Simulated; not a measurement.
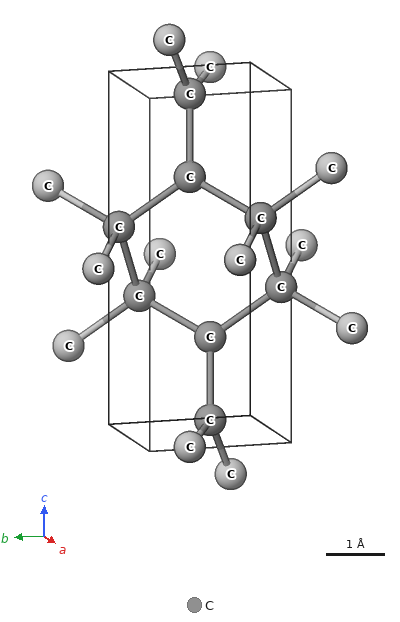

Fig. 1: The structure as given in the input (ball-and-stick view of the cell of the calculation, seen at an oblique angle; neighbours outside the cell are drawn fainter). An atom can appear more than once, as a periodic image.

# C: geometry relaxation (part 1 of 4)

C (Pmma, 6 atoms in the cell), computed with DFT, PBE, plane waves, PAW, no spin polarisation.

The structure was made by a generator, so it may or may not be a known phase. Some settings of this run were made unusual or wrong on purpose.

### Log
```
The last accepted step is kept in [file] (removed where the run ends without a failure and the disk answers)
Engine: dft, aarch64-unknown-linux-gnu
Pseudopotentials: kind: paw
Pseudopotential: C, paw, valence charge 4, recommended cutoff 420 eV (normal), C.paw
Functional definition: PBE
  parameter kappa = 0.804
  parameter beta = 0.06672455060314922
  exchange = pbe_x(kappa = kappa, mu = beta*pi^2/3)
  correlation = pbe_c(beta = beta)
Crystal: 6 atoms, lattice volume = 39.155 Å³
Basis set: ecut = 420 eV, 753 PW (Γ), exchange–correlation on 36×36×90 points (8 copies of the dense FFT grid, shifted against one another)
Bands: 18, of which v1, the nominal top of the filled ones, is band 12 counted from 1 (11 counted from 0)
Symmetry: 8 space group operations
Space group: Pmma (ITA 51), of the structure as read, at distance tolerance 3.4e-5 Å
k-points: 1
Non-local potential: C, projectors of the file, l = 0: 2, l = 1: 2, l = 2: 1
PAW form: soft (Blöchl's): semilocal exchange-correlation on the pseudo side does not see the compensation charge
PAW one-centre angular grid: C, 110 points (default); XC on 64 Gauss nodes
Initial density: superposition of atomic densities (neutral atoms: chi_scale 0, normalization atom), corrected by the library's trained network
Initial wavefunctions: pseudopotential atomic-orbital guess
Functional: x = pbe(κ = 0.804, μ = 0.2195149727645171), c = pbe(β = 0.06672455060314922)
SCF iter   1: F=—  HF=-1481.006433 eV  |F-HF|=—  |Δ(HF+E_count)|=         —  Δρ=8.08e-2  dr2=1.28e0  ethr=1.77e-3  ⟨swp⟩=5.0  Hψ=90  notcnv=0
preconditioner: auto → none  [insulator: Δε(μ)=3.324 eV  Ē_g=14.634 eV  σ=0.100 eV  W_gap=1.00  n_scr=6 (ndim 8)  ℏωp=29.1 eV  f_vac=0.000  D(μ)=0.00/eV (n_scr^D=0)  ε∞_Penn≈4.9]
SCF iter   2: F=—  HF=-1480.852573 eV  |F-HF|=—  |Δ(HF+E_count)|=   1.54e-1  Δρ=3.70e-2  dr2=2.24e-1  ethr=1.77e-3  ⟨swp⟩=3.0  Hψ=43  notcnv=0  defer=1
SCF iter   3: F=—  HF=-1480.904302 eV  |F-HF|=—  |Δ(HF+E_count)|=   5.17e-2  Δρ=4.20e-3  dr2=2.72e-3  ethr=9.35e-4  ⟨swp⟩=3.0  Hψ=34  notcnv=0  defer=1
SCF iter   4: F=—  HF=-1480.906992 eV  |F-HF|=—  |Δ(HF+E_count)|=   2.69e-3  Δρ=6.06e-4  dr2=1.58e-4  ethr=1.13e-5  ⟨swp⟩=2.0  Hψ=29  notcnv=0  defer=1
SCF iter   5: F=—  HF=-1480.907022 eV  |F-HF|=—  |Δ(HF+E_count)|=   2.98e-5  Δρ=1.50e-4  dr2=8.09e-6  ethr=6.58e-7  ⟨swp⟩=2.0  Hψ=26  notcnv=0  defer=1
SCF iter   6: F=—  HF=-1480.907055 eV  |F-HF|=—  |Δ(HF+E_count)|=   3.30e-5  Δρ=4.70e-5  dr2=3.89e-7  ethr=3.37e-8  ⟨swp⟩=2.0  Hψ=30  notcnv=0  defer=1
SCF iter   7: F=-1480.907056 eV  HF=-1480.907056 eV  |F-HF|=1.59e-8  |Δ(HF+E_count)|=   6.31e-7  Δρ=9.35e-6  dr2=1.94e-8  ethr=4.17e-10  ⟨swp⟩=10.0  Hψ=89  notcnv=0
SCF 1 converged in 7 iterations: F = -1480.907056 eV  dr2 = 1.94e-8
  greatest PAW one-centre occupation: 0.631 electrons in one spin orbital (limit 2), on the C atom at site 1 (counted from 0), in its partial waves of l = 1
relax step   1: F+E_penalty+E_count = -1480.90705581 eV  Δ(F+E_penalty+E_count) = +0.000e0 eV  max|allowed force component| = 6.914e0 eV/Å  Δτ_max = 0.0000 Å  P = +59.881 GPa  Ω = 39.155 Å³  (7 SCF iters, dr2 threshold 1.00e-7 eV, accepted)
Crystal: 6 atoms, lattice volume = 42.476 Å³
Basis set: ecut = 420 eV, 829 PW (Γ), exchange–correlation on 36×36×90 points (8 copies of the dense FFT grid, shifted against one another)
Initial density: handed on by an earlier stage of this run
Initial wavefunctions: those handed on with the density
iter 1 solved again at ethr=1.09e-3 eV; its pass at ethr=3.10e-3 eV (dr2=2.61e-1 eV) is discarded
SCF iter   1: F=—  HF=-1482.849027 eV  |F-HF|=—  |Δ(HF+E_count)|=         —  Δρ=2.77e-2  dr2=2.58e-1  ethr=1.09e-3  ⟨swp⟩=1.0  Hψ=133  notcnv=0
preconditioner: auto → none  [insulator: Δε(μ)=3.242 eV  Ē_g=13.623 eV  σ=0.100 eV  W_gap=1.00  n_scr=8 (ndim 8)  ℏωp=27.9 eV  f_vac=0.013  D(μ)=0.00/eV (n_scr^D=0)  ε∞_Penn≈5.2]
SCF iter   2: F=—  HF=-1482.804956 eV  |F-HF|=—  |Δ(HF+E_count)|=   4.41e-2  Δρ=1.41e-2  dr2=8.37e-2  ethr=1.08e-3  ⟨swp⟩=2.0  Hψ=32  notcnv=0
SCF iter   3: F=—  HF=-1482.804840 eV  |F-HF|=—  |Δ(HF+E_count)|=   1.16e-4  Δρ=9.17e-3  dr2=5.76e-2  ethr=3.49e-4  ⟨swp⟩=2.0  Hψ=38  notcnv=0  defer=1
SCF iter   4: F=—  HF=-1482.795417 eV  |F-HF|=—  |Δ(HF+E_count)|=   9.42e-3  Δρ=2.19e-3  dr2=9.85e-4  ethr=2.40e-4  ⟨swp⟩=2.0  Hψ=27  notcnv=0  defer=1
SCF iter   5: F=—  HF=-1482.795979 eV  |F-HF|=—  |Δ(HF+E_count)|=   5.62e-4  Δρ=4.80e-4  dr2=3.57e-5  ethr=4.11e-6  ⟨swp⟩=2.0  Hψ=27  notcnv=0  defer=1
SCF iter   6: F=—  HF=-1482.796409 eV  |F-HF|=—  |Δ(HF+E_count)|=   4.30e-4  Δρ=9.13e-5  dr2=2.27e-6  ethr=1.49e-7  ⟨swp⟩=2.0  Hψ=30  notcnv=0  defer=2
SCF iter   7: F=-1482.796410 eV  HF=-1482.796410 eV  |F-HF|=6.34e-8  |Δ(HF+E_count)|=   1.24e-6  Δρ=1.84e-5  dr2=6.46e-8  ethr=2.50e-9  ⟨swp⟩=9.0  Hψ=86  notcnv=0
SCF 2 converged in 7 iterations: F = -1482.796410 eV  dr2 = 6.46e-8
  greatest PAW one-centre occupation: 0.620 electrons in one spin orbital (limit 2), on the C atom at site 3 (counted from 0), in its partial waves of l = 1
relax step   2: F+E_penalty+E_count = -1482.79641005 eV  Δ(F+E_penalty+E_count) = -1.889e0 eV  max|allowed force component| = 5.408e0 eV/Å  Δτ_max = 0.0502 Å  P = +25.668 GPa  Ω = 42.476 Å³  energy of the carried Pulay correction = -2.147e-2 eV  (7 SCF iters, dr2 threshold 6.00e-7 eV, accepted)
[... from here on the SCF iterations and repeated set-up lines of each step are left out, up to the last step ...]
SCF 3 converged in 7 iterations: F = -1484.173691 eV  dr2 = 4.23e-8
relax step   3: F+E_penalty+E_count = -1484.17369094 eV  Δ(F+E_penalty+E_count) = -1.377e0 eV  max|allowed force component| = 4.666e0 eV/Å  Δτ_max = 0.0899 Å  P = +3.014 GPa  Ω = 45.394 Å³  energy of the carried Pulay correction = -3.895e-2 eV  (7 SCF iters, dr2 threshold 6.00e-7 eV, accepted)
SCF 4 converged in 7 iterations: F = -1485.768390 eV  dr2 = 2.29e-7
relax step   4: F+E_penalty+E_count = -1485.76839040 eV  Δ(F+E_penalty+E_count) = -1.595e0 eV  max|allowed force component| = 3.476e0 eV/Å  Δτ_max = 0.1341 Å  P = -5.926 GPa  Ω = 47.531 Å³  energy of the carried Pulay correction = -5.100e-2 eV  (7 SCF iters, dr2 threshold 6.00e-7 eV, accepted)
SCF 5 converged in 7 iterations: F = -1487.172664 eV  dr2 = 2.93e-8
relax step   5: F+E_penalty+E_count = -1487.17266383 eV  Δ(F+E_penalty+E_count) = -1.404e0 eV  max|allowed force component| = 9.814e-1 eV/Å  Δτ_max = 0.1631 Å  P = +2.080 GPa  Ω = 48.788 Å³  energy of the carried Pulay correction = -5.782e-2 eV  (7 SCF iters, dr2 threshold 6.00e-7 eV, accepted)
SCF 6 converged in 6 iterations: F = -1487.426670 eV  dr2 = 3.20e-7
relax step   6: F+E_penalty+E_count = -1487.42667014 eV  Δ(F+E_penalty+E_count) = -2.540e-1 eV  max|allowed force component| = 1.086e0 eV/Å  Δτ_max = 0.0902 Å  P = +6.629 GPa  Ω = 49.818 Å³  energy of the carried Pulay correction = -6.327e-2 eV  (6 SCF iters, dr2 threshold 6.00e-7 eV, accepted)
SCF 7 converged in 8 iterations: F = -1489.795910 eV  dr2 = 2.27e-7
relax step   7: F+E_penalty+E_count = -1489.79590990 eV  Δ(F+E_penalty+E_count) = -2.369e0 eV  max|allowed force component| = 1.437e1 eV/Å  Δτ_max = 0.0393 Å  P = -4.232 GPa  Ω = 52.391 Å³  energy of the carried Pulay correction = -7.636e-2 eV  (8 SCF iters, dr2 threshold 6.00e-7 eV, accepted)
SCF 8 converged in 8 iterations: F = -1496.875631 eV  dr2 = 1.68e-7
relax step   8: F+E_penalty+E_count = -1496.87563148 eV  Δ(F+E_penalty+E_count) = -7.080e0 eV  max|allowed force component| = 9.650e0 eV/Å  Δτ_max = 0.1602 Å  P = +21.695 GPa  Ω = 55.263 Å³  energy of the carried Pulay correction = -9.015e-2 eV  (8 SCF iters, dr2 threshold 6.00e-7 eV, accepted)
SCF 9 converged in 6 iterations: F = -1503.373903 eV  dr2 = 2.48e-7
relax step   9: F+E_penalty+E_count = -1503.37390294 eV  Δ(F+E_penalty+E_count) = -6.498e0 eV  max|allowed force component| = 6.408e0 eV/Å  Δτ_max = 0.0808 Å  P = +22.709 GPa  Ω = 56.122 Å³  energy of the carried Pulay correction = -9.411e-2 eV  (6 SCF iters, dr2 threshold 6.00e-7 eV, accepted)
SCF 10 converged in 6 iterations: F = -1507.660410 eV  dr2 = 4.84e-7
relax step  10: F+E_penalty+E_count = -1507.66040964 eV  Δ(F+E_penalty+E_count) = -4.287e0 eV  max|allowed force component| = 3.398e0 eV/Å  Δτ_max = 0.1147 Å  P = +32.893 GPa  Ω = 56.039 Å³  energy of the carried Pulay correction = -9.373e-2 eV  (6 SCF iters, dr2 threshold 6.00e-7 eV, accepted)
SCF 11 converged in 7 iterations: F = -1508.837054 eV  dr2 = 2.29e-8
relax step  11: F+E_penalty+E_count = -1508.83705440 eV  Δ(F+E_penalty+E_count) = -1.177e0 eV  max|allowed force component| = 2.287e0 eV/Å  Δτ_max = 0.1951 Å  P = +42.598 GPa  Ω = 55.036 Å³  energy of the carried Pulay correction = -8.909e-2 eV  (7 SCF iters, dr2 threshold 6.00e-7 eV, accepted)
SCF 12 converged in 6 iterations: F = -1509.740713 eV  dr2 = 4.11e-8
relax step  12: F+E_penalty+E_count = -1509.74071266 eV  Δ(F+E_penalty+E_count) = -9.037e-1 eV  max|allowed force component| = 2.664e0 eV/Å  Δτ_max = 0.0815 Å  P = +9.442 GPa  Ω = 60.319 Å³  energy of the carried Pulay correction = -1.125e-1 eV  (6 SCF iters, dr2 threshold 6.00e-7 eV, accepted)
SCF 13 converged in 6 iterations: F = -1510.086875 eV  dr2 = 1.83e-8
relax step  13: F+E_penalty+E_count = -1510.08687516 eV  Δ(F+E_penalty+E_count) = -3.462e-1 eV  max|allowed force component| = 5.304e-1 eV/Å  Δτ_max = 0.0620 Å  P = -1.770 GPa  Ω = 61.823 Å³  energy of the carried Pulay correction = -1.188e-1 eV  (6 SCF iters, dr2 threshold 6.00e-7 eV, accepted)
SCF 14 converged in 5 iterations: F = -1510.177494 eV  dr2 = 2.16e-7
relax step  14: F+E_penalty+E_count = -1510.17749401 eV  Δ(F+E_penalty+E_count) = -9.062e-2 eV  max|allowed force component| = 2.745e-1 eV/Å  Δτ_max = 0.0195 Å  P = -0.754 GPa  Ω = 62.661 Å³  energy of the carried Pulay correction = -1.222e-1 eV  (5 SCF iters, dr2 threshold 6.00e-7 eV, accepted)
SCF 15 converged in 5 iterations: F = -1510.194104 eV  dr2 = 1.47e-7
relax step  15: F+E_penalty+E_count = -1510.19410391 eV  Δ(F+E_penalty+E_count) = -1.661e-2 eV  max|allowed force component| = 1.024e-1 eV/Å  Δτ_max = 0.0252 Å  P = -0.008 GPa  Ω = 62.598 Å³  energy of the carried Pulay correction = -1.219e-1 eV  (5 SCF iters, dr2 threshold 6.00e-7 eV, accepted)
SCF 16 converged in 6 iterations: F = -1510.202013 eV  dr2 = 6.46e-9
relax step  16: F+E_penalty+E_count = -1510.20201287 eV  Δ(F+E_penalty+E_count) = -7.909e-3 eV  max|allowed force component| = 6.143e-2 eV/Å  Δτ_max = 0.0300 Å  P = +0.457 GPa  Ω = 62.349 Å³  energy of the carried Pulay correction = -1.209e-1 eV  (6 SCF iters, dr2 threshold 6.00e-7 eV, accepted)
SCF 17 converged in 4 iterations: F = -1510.202012 eV  dr2 = 1.33e-7
relax step  17: F+E_penalty+E_count = -1510.20201198 eV  Δ(F+E_penalty+E_count) = +8.967e-7 eV  max|allowed force component| = 2.923e-3 eV/Å  Δτ_max = 0.0042 Å  P = -0.019 GPa  Ω = 62.431 Å³  energy of the carried Pulay correction = -1.213e-1 eV  (4 SCF iters, dr2 threshold 6.00e-7 eV, accepted)
SCF 18 converged in 4 iterations: F = -1510.202000 eV  dr2 = 2.50e-10
relax step  18: F+E_penalty+E_count = -1510.20200014 eV  Δ(F+E_penalty+E_count) = +1.184e-5 eV  max|allowed force component| = 6.477e-4 eV/Å  Δτ_max = 0.0001 Å  P = +0.001 GPa  Ω = 62.434 Å³  energy of the carried Pulay correction = -1.213e-1 eV  (4 SCF iters, dr2 threshold 7.63e-9 eV, accepted)
SCF 19 converged in 8 iterations: F = -1513.131680 eV  dr2 = 3.10e-11
relax step  19: F+E_penalty+E_count = -1513.13168013 eV  Δ(F+E_penalty+E_count) = -2.930e0 eV  max|allowed force component| = 7.584e-2 eV/Å  Δτ_max = 0.0000 Å  P = +21.465 GPa  Ω = 62.434 Å³  stress off target by 5.00e1 GPa  SCF on the basis re-selected at this cell (its energy is not comparable with the rows above)  (8 SCF iters)
SCF 20 converged in 6 iterations: F = -1513.907276 eV  dr2 = 1.29e-8
relax step  20: F+E_penalty+E_count = -1513.90727618 eV  Δ(F+E_penalty+E_count) = -7.756e-1 eV  max|allowed force component| = 1.497e-1 eV/Å  Δτ_max = 0.0167 Å  P = +13.644 GPa  Ω = 66.862 Å³  energy of the carried Pulay correction = -2.247e-2 eV  (6 SCF iters, dr2 threshold 6.00e-7 eV, accepted)
SCF 21 converged in 5 iterations: F = -1514.370930 eV  dr2 = 1.91e-7
relax step  21: F+E_penalty+E_count = -1514.37093036 eV  Δ(F+E_penalty+E_count) = -4.637e-1 eV  max|allowed force component| = 1.409e-1 eV/Å  Δτ_max = 0.0034 Å  P = +8.479 GPa  Ω = 71.266 Å³  energy of the carried Pulay correction = -5.647e-2 eV  (5 SCF iters, dr2 threshold 6.00e-7 eV, accepted)
SCF 22 converged in 5 iterations: F = -1514.584507 eV  dr2 = 1.41e-7
relax step  22: F+E_penalty+E_count = -1514.58450700 eV  Δ(F+E_penalty+E_count) = -2.136e-1 eV  max|allowed force component| = 1.531e-1 eV/Å  Δτ_max = 0.0039 Å  P = +4.221 GPa  Ω = 75.693 Å³  energy of the carried Pulay correction = -9.080e-2 eV  (5 SCF iters, dr2 threshold 6.00e-7 eV, accepted)
SCF 23 converged in 5 iterations: F = -1514.641301 eV  dr2 = 1.68e-7
relax step  23: F+E_penalty+E_count = -1514.64130092 eV  Δ(F+E_penalty+E_count) = -5.679e-2 eV  max|allowed force component| = 1.240e-1 eV/Å  Δτ_max = 0.0065 Å  P = +1.696 GPa  Ω = 78.985 Å³  energy of the carried Pulay correction = -1.134e-1 eV  (5 SCF iters, dr2 threshold 6.00e-7 eV, accepted)
SCF 24 converged in 6 iterations: F = -1514.640035 eV  dr2 = 8.02e-9
relax step  24: F+E_penalty+E_count = -1514.64003523 eV  Δ(F+E_penalty+E_count) = +1.266e-3 eV  max|allowed force component| = 2.962e-2 eV/Å  Δτ_max = 0.0261 Å  P = -0.345 GPa  Ω = 81.481 Å³  energy of the carried Pulay correction = -1.295e-1 eV  (6 SCF iters, dr2 threshold 6.00e-7 eV, accepted)
SCF 25 converged in 5 iterations: F = -1514.642880 eV  dr2 = 8.64e-8
relax step  25: F+E_penalty+E_count = -1514.64287974 eV  Δ(F+E_penalty+E_count) = -2.845e-3 eV  max|allowed force component| = 1.082e-3 eV/Å  Δτ_max = 0.0168 Å  P = +0.053 GPa  Ω = 81.244 Å³  energy of the carried Pulay correction = -1.279e-1 eV  (5 SCF iters, dr2 threshold 6.00e-7 eV, accepted)
SCF 26 converged in 3 iterations: F = -1514.642857 eV  dr2 = 3.17e-8
relax step  26: F+E_penalty+E_count = -1514.64285736 eV  Δ(F+E_penalty+E_count) = +2.238e-5 eV  max|allowed force component| = 5.840e-3 eV/Å  Δτ_max = 0.0002 Å  P = +0.046 GPa  Ω = 81.248 Å³  energy of the carried Pulay correction = -1.279e-1 eV  (3 SCF iters, dr2 threshold 3.65e-8 eV, accepted)
SCF 27 converged in 4 iterations: F = -1514.642648 eV  dr2 = 9.62e-9
relax step  27: F+E_penalty+E_count = -1514.64264762 eV  Δ(F+E_penalty+E_count) = +2.097e-4 eV  max|allowed force component| = 5.529e-3 eV/Å  Δτ_max = 0.0009 Å  P = +0.004 GPa  Ω = 81.280 Å³  energy of the carried Pulay correction = -1.282e-1 eV  (4 SCF iters, dr2 threshold 2.95e-8 eV, accepted)
SCF 28 converged in 4 iterations: F = -1514.642771 eV  dr2 = 7.59e-10
relax step  28: F+E_penalty+E_count = -1514.64277120 eV  Δ(F+E_penalty+E_count) = -1.236e-4 eV  max|allowed force component| = 2.443e-4 eV/Å  Δτ_max = 0.0002 Å  P = -0.000 GPa  Ω = 81.262 Å³  energy of the carried Pulay correction = -1.280e-1 eV  (4 SCF iters, dr2 threshold 6.53e-9 eV, accepted)
SCF 29 converged in 7 iterations: F = -1514.929783 eV  dr2 = 5.83e-12
relax step  29: F+E_penalty+E_count = -1514.92978299 eV  Δ(F+E_penalty+E_count) = -2.870e-1 eV  max|allowed force component| = 5.950e-3 eV/Å  Δτ_max = 0.0000 Å  P = +2.572 GPa  Ω = 81.262 Å³  stress off target by 4.58e0 GPa  SCF on the basis re-selected at this cell (its energy is not comparable with the rows above)  (7 SCF iters)
SCF 30 converged in 5 iterations: F = -1514.990256 eV  dr2 = 4.63e-7
relax step  30: F+E_penalty+E_count = -1514.99025591 eV  Δ(F+E_penalty+E_count) = -6.047e-2 eV  max|allowed force component| = 1.791e-1 eV/Å  Δτ_max = 0.0165 Å  P = +1.646 GPa  Ω = 84.348 Å³  energy of the carried Pulay correction = -8.358e-3 eV  (5 SCF iters, dr2 threshold 6.00e-7 eV, accepted)
SCF 31 converged in 5 iterations: F = -1515.022172 eV  dr2 = 3.28e-7
relax step  31: F+E_penalty+E_count = -1515.02217243 eV  Δ(F+E_penalty+E_count) = -3.192e-2 eV  max|allowed force component| = 2.742e-1 eV/Å  Δτ_max = 0.0106 Å  P = +0.607 GPa  Ω = 87.456 Å³  energy of the carried Pulay correction = -1.937e-2 eV  (5 SCF iters, dr2 threshold 6.00e-7 eV, accepted)
SCF 32 converged in 5 iterations: F = -1515.032825 eV  dr2 = 9.00e-8
relax step  32: F+E_penalty+E_count = -1515.03282481 eV  Δ(F+E_penalty+E_count) = -1.065e-2 eV  max|allowed force component| = 2.437e-1 eV/Å  Δτ_max = 0.0043 Å  P = +0.226 GPa  Ω = 90.182 Å³  energy of the carried Pulay correction = -3.187e-2 eV  (5 SCF iters, dr2 threshold 6.00e-7 eV, accepted)
SCF 33 converged in 6 iterations: F = -1515.014320 eV  dr2 = 7.32e-9
relax step  33: F+E_penalty+E_count = -1515.01432022 eV  Δ(F+E_penalty+E_count) = +1.850e-2 eV  max|allowed force component| = 1.764e-1 eV/Å  Δτ_max = 0.0338 Å  P = +2.546 GPa  Ω = 91.790 Å³  energy of the carried Pulay correction = -4.023e-2 eV  (6 SCF iters, dr2 threshold 6.00e-7 eV, rejected (line search))
SCF 34 converged in 8 iterations: F = -1515.033608 eV  dr2 = 2.19e-11
relax step  34: F+E_penalty+E_count = -1515.03360812 eV  Δ(F+E_penalty+E_count) = -7.833e-4 eV  max|allowed force component| = 1.196e-1 eV/Å  Δτ_max = 0.0154 Å  P = +0.015 GPa  Ω = 91.330 Å³  energy of the carried Pulay correction = -3.768e-2 eV  (8 SCF iters, accepted)
SCF 35 converged in 5 iterations: F = -1515.033328 eV  dr2 = 8.86e-8
relax step  35: F+E_penalty+E_count = -1515.03332822 eV  Δ(F+E_penalty+E_count) = +2.799e-4 eV  max|allowed force component| = 5.725e-3 eV/Å  Δτ_max = 0.0218 Å  P = +0.079 GPa  Ω = 91.664 Å³  energy of the carried Pulay correction = -3.942e-2 eV  (5 SCF iters, dr2 threshold 6.00e-7 eV, accepted)
SCF 36 converged in 5 iterations: F = -1515.031822 eV  dr2 = 9.64e-9
relax step  36: F+E_penalty+E_count = -1515.03182154 eV  Δ(F+E_penalty+E_count) = +1.507e-3 eV  max|allowed force component| = 6.404e-3 eV/Å  Δτ_max = 0.0026 Å  P = -0.049 GPa  Ω = 91.987 Å³  energy of the carried Pulay correction = -4.098e-2 eV  (5 SCF iters, dr2 threshold 2.04e-8 eV, accepted)
SCF 37 converged in 4 iterations: F = -1515.032388 eV  dr2 = 1.40e-8
relax step  37: F+E_penalty+E_count = -1515.03238809 eV  Δ(F+E_penalty+E_count) = -5.665e-4 eV  max|allowed force component| = 1.914e-4 eV/Å  Δτ_max = 0.0007 Å  P = -0.006 GPa  Ω = 91.874 Å³  energy of the carried Pulay correction = -4.044e-2 eV  (4 SCF iters, dr2 threshold 2.94e-8 eV, accepted)
SCF 38 converged in 7 iterations: F = -1515.108285 eV  dr2 = 1.75e-12
relax step  38: F+E_penalty+E_count = -1515.10828466 eV  Δ(F+E_penalty+E_count) = -7.590e-2 eV  max|allowed force component| = 2.135e-3 eV/Å  Δτ_max = 0.0000 Å  P = +0.442 GPa  Ω = 91.874 Å³  stress off target by 1.50e0 GPa  SCF on the basis re-selected at this cell (its energy is not comparable with the rows above)  (7 SCF iters)
SCF 39 converged in 5 iterations: F = -1515.121566 eV  dr2 = 1.31e-7
relax step  39: F+E_penalty+E_count = -1515.12156566 eV  Δ(F+E_penalty+E_count) = -1.328e-2 eV  max|allowed force component| = 3.295e-2 eV/Å  Δτ_max = 0.0050 Å  P = +0.339 GPa  Ω = 94.491 Å³  energy of the carried Pulay correction = -7.123e-3 eV  (5 SCF iters, dr2 threshold 6.00e-7 eV, accepted)
SCF 40 converged in 5 iterations: F = -1515.122727 eV  dr2 = 5.74e-8
relax step  40: F+E_penalty+E_count = -1515.12272657 eV  Δ(F+E_penalty+E_count) = -1.161e-3 eV  max|allowed force component| = 1.915e-2 eV/Å  Δτ_max = 0.0006 Å  P = -0.002 GPa  Ω = 97.392 Å³  energy of the carried Pulay correction = -1.653e-2 eV  (5 SCF iters, dr2 threshold 6.00e-7 eV, accepted)
SCF 41 converged in 5 iterations: F = -1515.118592 eV  dr2 = 1.29e-7
```

Run time: the run behind this (6 atoms in its input) needed 33 s of wall time on one thread of Arm Neoverse N1, with a peak memory of 0.27 GiB. Launch command: `dft run input.yaml --threads 1 --pin off --max-ram 2560MiB --backend cpu --events-out ev --progress --plain --runs-dir out`. The host was shared, and the program was a development build.
